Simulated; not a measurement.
Single-point calculation, with input and output: YbIn5Rh (part 1 of 2)

- system: YbIn5Rh (P4/mmm, 28 atoms in the cell)
- method: DFT PBE, scalar-relativistic, plane waves, PAW, no spin polarisation

The structure was built on a prototype by a generator; it need not be a known phase. It belongs to a series of runs on one base structure; here: the perfect crystal in a cell of 28 atoms. Figures and captions count atoms from 1; the log counts them from 0 in places.

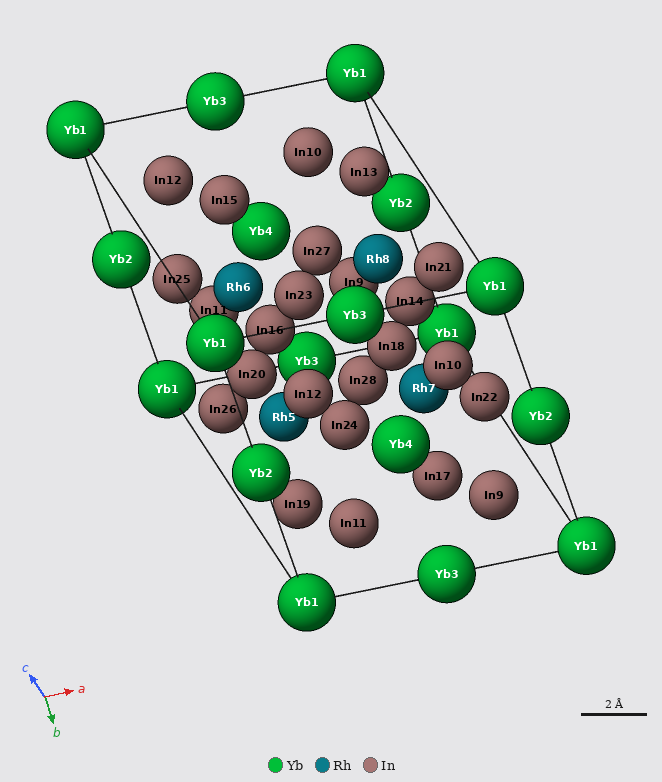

*The structure (spheres-only view of the cell of the calculation, seen at an oblique angle; atoms are numbered from 1 in the order of the input). An atom can appear more than once, as a periodic image.*

The input
```yaml
crystal:
  lattice:
    - [-9.3488208089, 0.0, 0.0]
    - [0.0, 9.3488208089, 0.0]
    - [4.6744104045, -4.6744104045, -7.5336923119]
  atoms:
    - { symbol: Yb, position: [0.0, 0.0, 0.0] }
    - { symbol: Yb, position: [0.0, 0.5, 0.0] }
    - { symbol: Yb, position: [0.5, 0.0, 0.0] }
    - { symbol: Yb, position: [0.5, 0.5, 0.0] }
    - { symbol: Rh, position: [0.25, 0.75, 0.5] }
    - { symbol: Rh, position: [0.25, 0.25, 0.5] }
    - { symbol: Rh, position: [0.75, 0.75, 0.5] }
    - { symbol: Rh, position: [0.75, 0.25, 0.5] }
    - { symbol: In, position: [0.75, 0.75, 0.0] }
    - { symbol: In, position: [0.75, 0.25, 0.0] }
    - { symbol: In, position: [0.25, 0.75, 0.0] }
    - { symbol: In, position: [0.25, 0.25, 0.0] }
    - { symbol: In, position: [0.8499685027, 0.0999685027, 0.6999370055] }
    - { symbol: In, position: [0.8499685027, 0.5999685027, 0.6999370055] }
    - { symbol: In, position: [0.3499685027, 0.0999685027, 0.6999370055] }
    - { symbol: In, position: [0.3499685027, 0.5999685027, 0.6999370055] }
    - { symbol: In, position: [0.6500314973, 0.9000314973, 0.3000629945] }
    - { symbol: In, position: [0.6500314973, 0.4000314973, 0.3000629945] }
    - { symbol: In, position: [0.1500314973, 0.9000314973, 0.3000629945] }
    - { symbol: In, position: [0.1500314973, 0.4000314973, 0.3000629945] }
    - { symbol: In, position: [0.9000314973, 0.1500314973, 0.3000629945] }
    - { symbol: In, position: [0.9000314973, 0.6500314973, 0.3000629945] }
    - { symbol: In, position: [0.4000314973, 0.1500314973, 0.3000629945] }
    - { symbol: In, position: [0.4000314973, 0.6500314973, 0.3000629945] }
    - { symbol: In, position: [0.0999685027, 0.3499685027, 0.6999370055] }
    - { symbol: In, position: [0.0999685027, 0.8499685027, 0.6999370055] }
    - { symbol: In, position: [0.5999685027, 0.3499685027, 0.6999370055] }
    - { symbol: In, position: [0.5999685027, 0.8499685027, 0.6999370055] }
basis:
  ecutwfc: 420
  xc_grid: 2
kpoints:
  mp_grid: { grid: [3, 3, 3], shift: [0.0, 0.0, 0.0] }
hamiltonian:
  xc: pbe
scf:
  occupations: { method: gaussian, width: 0.05 }
output:
  forces: true
  stress: true
  eigenvalues: true
```

Machine: 8 threads of AMD EPYC (Zen 5), 32 GiB of memory available, shared host.

Launched with:
```bash
dft run input.yaml --threads 8 --pin off --max-ram 14336MiB --backend cpu --events-out ev --progress --plain --runs-dir out
```

The program's output
```
Engine: dft, x86_64-unknown-linux-gnu
Pseudopotentials: kind: paw
Pseudopotential: Yb, paw, valence charge 24, recommended cutoff 420 eV (normal), Yb.paw
Pseudopotential: Rh, paw, valence charge 17, recommended cutoff 420 eV (normal), Rh.paw
Pseudopotential: In, paw, valence charge 13, recommended cutoff 420 eV (normal), In.paw
Functional definition: PBE
  parameter kappa = 0.804
  parameter beta = 0.06672455060314922
  exchange = pbe_x(kappa = kappa, mu = beta*pi^2/3)
  correlation = pbe_c(beta = beta)
Crystal: 28 atoms, lattice volume = 658.448 Å³
Basis set: ecut = 420 eV, 12881 PW (Γ), exchange–correlation on 128×128×144 points (8 copies of the dense FFT grid, shifted against one another)
Bands: 255, of which v1, the nominal top of the filled ones, is band 212 counted from 1 (211 counted from 0)
Symmetry: 64 space group operations
Space group: P4/mmm (ITA 123), of the structure as read, at distance tolerance 8.7e-5 Å
k-points: 6 of 27
Non-local potential: Yb, projectors of the file, l = 0: 3, l = 1: 2, l = 2: 2, l = 3: 3
Non-local potential: Rh, projectors of the file, l = 0: 3, l = 1: 2, l = 2: 2, l = 3: 1
Non-local potential: In, projectors of the file, l = 0: 2, l = 1: 2, l = 2: 2, l = 3: 2
PAW form: soft (Blöchl's): semilocal exchange-correlation on the pseudo side does not see the compensation charge
PAW one-centre angular grid: Yb, 590 points (default); XC on 64 Gauss nodes
PAW one-centre angular grid: Rh, 590 points (default); XC on 64 Gauss nodes
PAW one-centre angular grid: In, 590 points (default); XC on 64 Gauss nodes
Initial density: superposition of atomic densities (neutral atoms: chi_scale 0, normalization atom), corrected by the library's trained network
Initial wavefunctions: pseudopotential atomic-orbital guess
Functional: x = pbe(κ = 0.804, μ = 0.2195149727645171), c = pbe(β = 0.06672455060314922)
SCF iter   1: F=—  HF=-192759.448512 eV  |F-HF|=—  |Δ(HF+E_count)|=         —  Δρ=6.72e-3  dr2=4.03e-1  ethr=1.77e-3  ⟨swp⟩=6.3  Hψ=5994  notcnv=0  defer=60
preconditioner: auto → LDOS  [insulator: Δε(μ)=0.057 eV  Ē_g=12.980 eV  σ=0.050 eV  W_gap=0.58  n_scr=178 (ndim 8)  ℏωp=28.4 eV  f_vac=0.015  D(μ)=16.91/eV (n_scr^D=120)  ε∞_Penn≈5.8  β→1.0]
SCF iter   2: F=—  HF=-192759.832888 eV  |F-HF|=—  |Δ(HF+E_count)|=   3.84e-1  Δρ=4.22e-2  dr2=1.15e1  ethr=9.51e-5  ⟨swp⟩=3.0  Hψ=3232  notcnv=0  defer=205
SCF iter   3: F=—  HF=-192759.486957 eV  |F-HF|=—  |Δ(HF+E_count)|=   3.46e-1  Δρ=1.02e-2  dr2=6.41e-1  ethr=9.51e-5  ⟨swp⟩=3.7  Hψ=2891  notcnv=0  defer=205
SCF iter   4: F=—  HF=-192759.417079 eV  |F-HF|=—  |Δ(HF+E_count)|=   6.99e-2  Δρ=3.90e-3  dr2=1.07e-1  ethr=9.51e-5  ⟨swp⟩=2.0  Hψ=1935  notcnv=0  defer=68
automatic band count: iteration 4 solves 246 bands in place of 255: the levels show a gap, and the empty bands left out lie too high to hold charge; the band table lists the bands solved (type scf.n_extra_bands for more)
SCF iter   5: F=—  HF=-192759.413035 eV  |F-HF|=—  |Δ(HF+E_count)|=   4.04e-3  Δρ=2.80e-3  dr2=5.70e-2  ethr=2.53e-5  ⟨swp⟩=1.3  Hψ=1330  notcnv=0  defer=68
SCF iter   6: F=—  HF=-192759.410318 eV  |F-HF|=—  |Δ(HF+E_count)|=   2.72e-3  Δρ=1.69e-3  dr2=2.15e-2  ethr=1.34e-5  ⟨swp⟩=1.5  Hψ=1335  notcnv=0  defer=68
SCF iter   7: F=—  HF=-192759.408788 eV  |F-HF|=—  |Δ(HF+E_count)|=   1.53e-3  Δρ=1.11e-4  dr2=1.67e-4  ethr=5.06e-6  ⟨swp⟩=2.0  Hψ=2546  notcnv=0  defer=68
SCF iter   8: F=—  HF=-192759.408842 eV  |F-HF|=—  |Δ(HF+E_count)|=   5.36e-5  Δρ=5.72e-4  dr2=2.16e-3  ethr=3.93e-8  ⟨swp⟩=3.0  Hψ=2678  notcnv=0  defer=68
SCF iter   9: F=—  HF=-192759.408727 eV  |F-HF|=—  |Δ(HF+E_count)|=   1.15e-4  Δρ=3.70e-5  dr2=1.06e-5  ethr=3.93e-8  ⟨swp⟩=2.5  Hψ=2586  notcnv=0  defer=68
SCF iter  10: F=—  HF=-192759.409363 eV  |F-HF|=—  |Δ(HF+E_count)|=   6.36e-4  Δρ=1.84e-5  dr2=2.72e-6  ethr=2.51e-9  ⟨swp⟩=2.0  Hψ=2586  notcnv=0  defer=68
SCF iter  11: F=-192759.409363 eV  HF=-192759.409363 eV  |F-HF|=7.86e-10  |Δ(HF+E_count)|=   8.39e-8  Δρ=1.99e-6  dr2=2.34e-8  ethr=2.36e-11  ⟨swp⟩=11.2  Hψ=8903  notcnv=0
SCF 1 converged in 11 iterations: F = -192759.409363 eV  dr2 = 2.34e-8
  greatest PAW one-centre occupation: 1.000 electrons in one spin orbital (limit 2), on the Rh atom at site 7 (counted from 0), in its partial waves of l = 0
```

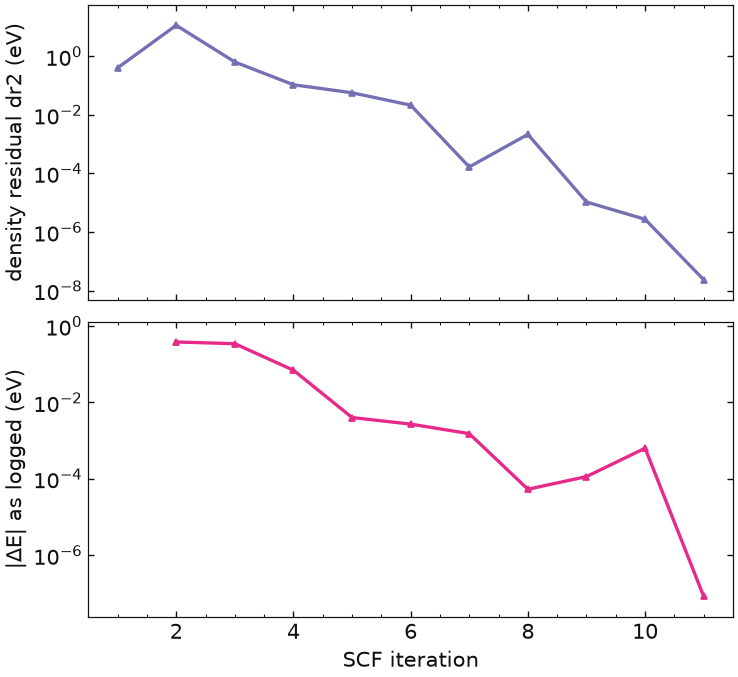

*Convergence of the self-consistent field: density residual dr2 and size of the energy change against the SCF iteration.*

The residual falls unevenly and jumps up by a factor of two or more 2 times on the way down.

```
SCF converged after 11 iterations
Free energy (F): -192759.409363 eV
Harris-Foulkes:  -192759.409363 eV  (|F-HF|=7.86e-10)
Internal energy: -192759.388773 eV  (E = F + TS)
E sigma→0 (E₀):  -192759.399068 eV
Entropy (-TS):   -0.020590 eV (-0.735 meV/atom)
Fermi energy:    12.416887 eV
--- Per-component energies (eV) ---
  E_band       = -730.134785
  E_kinetic    = 8594.977258
  E_local      = -55367.148113  (includes V_loc(G=0)·N_el)
  E_nonlocal   = 10927.008253
  E_hartree    = 22847.176192
  E_xc         = -5867.099903
  E_vxc        = -3940.027953  (∫ρ·V_xc dr)
  E_paw        = -126832.758018  (= ΣΔE_a)
  E_vpaw       = -6639.304080  (= ΣTr[D̂ρ^β])
  E_aug_tail   = 0.004039  (compensation charges beyond the density's cutoff)
  E_ewald      = -47061.548483
  E_smearing   = -0.020590  (= −TS)
  E_closure    = -0.000000  (closes the sum)
  Σ components = -192759.409363   (vs F -192759.409363, Δ=0.00e0)
--- Forces (eV/Å), atoms counted from 1 ---
  atom   1  Yb     0.00000000     0.00000000     0.00000000
  atom   2  Yb     0.00000000     0.00000000    -0.00000000
  atom   3  Yb     0.00000000     0.00000000     0.00000000
  atom   4  Yb    -0.00000000    -0.00000000    -0.00000000
  atom   5  Rh     0.00000000    -0.00000000    -0.00000000
  atom   6  Rh     0.00000000    -0.00000000    -0.00000000
  atom   7  Rh     0.00000000    -0.00000000     0.00000000
  atom   8  Rh     0.00000000    -0.00000000     0.00000000
  atom   9  In     0.00000000     0.00000000     0.00000000
  atom  10  In    -0.00000000     0.00000000    -0.00000000
  atom  11  In     0.00000000     0.00000000    -0.00000000
  atom  12  In     0.00000000    -0.00000000    -0.00000000
  atom  13  In     0.00000000    -0.00000000    -0.01409305
  atom  14  In     0.00000000    -0.00000000    -0.01409305
  atom  15  In     0.00000000    -0.00000000    -0.01409305
  atom  16  In     0.00000000    -0.00000000    -0.01409305
  atom  17  In    -0.00000000     0.00000000     0.01409305
  atom  18  In    -0.00000000     0.00000000     0.01409305
  atom  19  In    -0.00000000     0.00000000     0.01409305
  atom  20  In    -0.00000000     0.00000000     0.01409305
  atom  21  In    -0.00000000     0.00000000     0.01409305
  atom  22  In    -0.00000000     0.00000000     0.01409305
  atom  23  In    -0.00000000     0.00000000     0.01409305
  atom  24  In    -0.00000000     0.00000000     0.01409305
  atom  25  In     0.00000000    -0.00000000    -0.01409305
  atom  26  In     0.00000000    -0.00000000    -0.01409305
  atom  27  In     0.00000000    -0.00000000    -0.01409305
  atom  28  In     0.00000000    -0.00000000    -0.01409305
  max |Σ_I F_I| component: 5.38e-17 eV/Å
--- Stress (GPa, compression-positive) ---
       -0.148085       0.000000      -0.000000
        0.000000      -0.148085       0.000000
       -0.000000       0.000000       0.159740
  P = ⅓ Tr σ = -0.0455 GPa (-0.455 kbar)
--- Band table (eV; the first three rows and the last of 6) ---
  k-point 0: bands = ["-65.5556", "-65.5556", "-65.5556", "-65.5556", "-39.1113", "-39.1111", "-39.1111", "-39.1110", "-33.5039", "-33.5039", "-33.5039", "-33.5039", "-33.5034", "-33.5034", "-33.5034", "-33.5034", "-33.4608", "-33.4605", "-33.4605", "-33.4603", "-11.5002", "-11.5002", "-11.4958", "-11.4958", "-11.4798", "-11.4798", "-11.4789", "-11.4789", "-11.4715", "-11.4702", "-11.4702", "-11.4680", "-2.4118", "-2.3637", "-2.3311", "-2.3311", "-2.3178", "-2.3178", "-2.3056", "-2.3017",
      "-2.2967", "-2.2815", "-2.2815", "-2.2667", "-2.2614", "-2.2598", "-2.2598", "-2.2565", "-2.2565", "-2.2195", "-2.2195", "-2.2193", "-2.2193", "-2.2159", "-2.2128", "-2.2128", "-2.2078", "-2.2078", "-2.1981", "-2.1662", "-2.1662", "-2.1474", "-2.1474", "-2.1432", "-2.1432", "-2.1420", "-2.1420", "-2.1346", "-2.1346", "-2.1317", "-2.1317", "-2.1047", "-2.1047", "-2.0958", "-2.0879", "-2.0857", "-2.0857", "-2.0811", "-2.0811", "-2.0802",
      "-2.0802", "-2.0711", "-2.0711", "-2.0706", "-2.0706", "-2.0699", "-2.0699", "-2.0692", "-2.0691", "-2.0560", "-2.0555", "-2.0421", "-2.0421", "-2.0357", "-2.0270", "-2.0236", "-2.0236", "-2.0199", "-2.0199", "-2.0174", "-2.0174", "-2.0174", "-2.0025", "-2.0025", "-1.9948", "-1.9948", "-1.9869", "-1.9869", "-1.9833", "-1.9833", "-1.9823", "-1.9823", "-1.9649", "-1.9619", "-1.9619", "-1.9576", "-1.9210", "-1.9120", "-1.9120", "-1.9109",
      "-1.9086", "-1.8934", "-1.8934", "-1.8409", "-1.8409", "-1.8389", "-1.8389", "-1.8068", "-1.7970", "-1.7833", "-1.7734", "-1.7734", "3.1292", "5.4321", "5.4321", "5.4519", "5.4519", "5.6517", "5.6517", "5.7738", "6.3005", "6.3005", "6.4111", "6.4790", "6.5178", "6.5178", "7.7415", "7.7415", "7.8306", "7.9298", "9.1728", "9.1728", "9.5232", "9.5232", "9.5867", "9.5867", "9.6878", "9.8684", "9.8684", "9.8850",
      "10.1345", "10.2053", "10.2053", "10.3265", "10.3466", "10.3466", "10.5511", "10.5511", "10.5549", "10.6024", "10.6974", "10.7537", "10.7537", "11.0414", "11.0629", "11.0629", "11.3536", "11.3536", "11.3832", "11.5017", "11.5017", "11.8041", "11.8041", "11.8104", "11.8104", "11.8257", "11.8257", "11.8623", "11.8623", "11.8930", "11.8930", "11.8979", "11.8979", "11.9060", "11.9060", "11.9090", "11.9185", "11.9185", "11.9192", "11.9212",
      "11.9370", "11.9370", "11.9499", "11.9499", "11.9515", "11.9515", "11.9547", "11.9647", "11.9860", "11.9860", "12.2784", "12.4990", "12.4990", "12.7336", "12.7336", "12.8283", "13.0942", "13.0942", "13.5131", "13.5131", "13.7063", "13.8502", "13.8502", "14.0704", "14.1826", "14.2374", "14.2374", "14.4723", "14.6899", "14.6899", "14.7041", "14.7041", "14.7422", "14.7422", "15.6715", "15.7458", "15.7755", "15.7755", "15.9728", "15.9728",
      "16.3857", "16.3857", "16.4890", "16.7056", "16.7077", "16.7899"]
```

The PBE single point behind this (28 atoms in its input) took 5.6 s of wall time on 8 threads of AMD EPYC 9R45 (Zen 5). The machine was shared, and the program was a development build.
